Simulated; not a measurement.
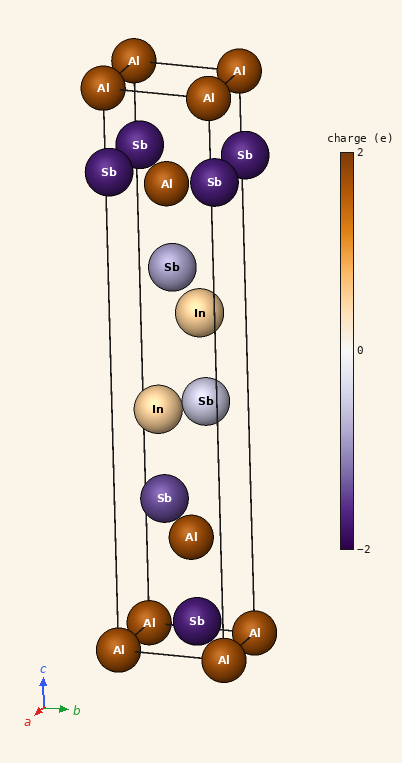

Shown here is a spheres-only view of the crystal, taken slightly off an axis. The edges of the cell (the run's own, in a reduced setting) are marked. The atoms of this Al₃In₂Sb₅ cell are coloured by their Bader charge.

The calculation: DFT r2SCAN, scalar-relativistic, plane waves, PAW, with plane waves to 500 eV, k-points about 0.13 Å⁻¹ apart, Gaussian smearing of 0.01 eV, no spin polarisation.

> Which atoms are positive and which negative?

Most positive: Al; most negative: Sb. Charges: about Al +1.7 e; In +0.5 e; Sb -1.7 to -0.5 e.

Its origin is a structure type filled with these elements by a generator (whether the compound takes this form wasn't checked). Earlier steps of the study, as a rule a relaxation of our own, may have changed the cell and positions, so they can lie some per cent off the listed ones. It went into a calculation with the program.

Time and hardware: the r2SCAN single point behind this (10 atoms in its input) needed 20 min of wall time on 4 threads of Arm Neoverse V1, with a peak memory of 7.1 GiB. The host was shared, so the time is rough. The program was a development build.
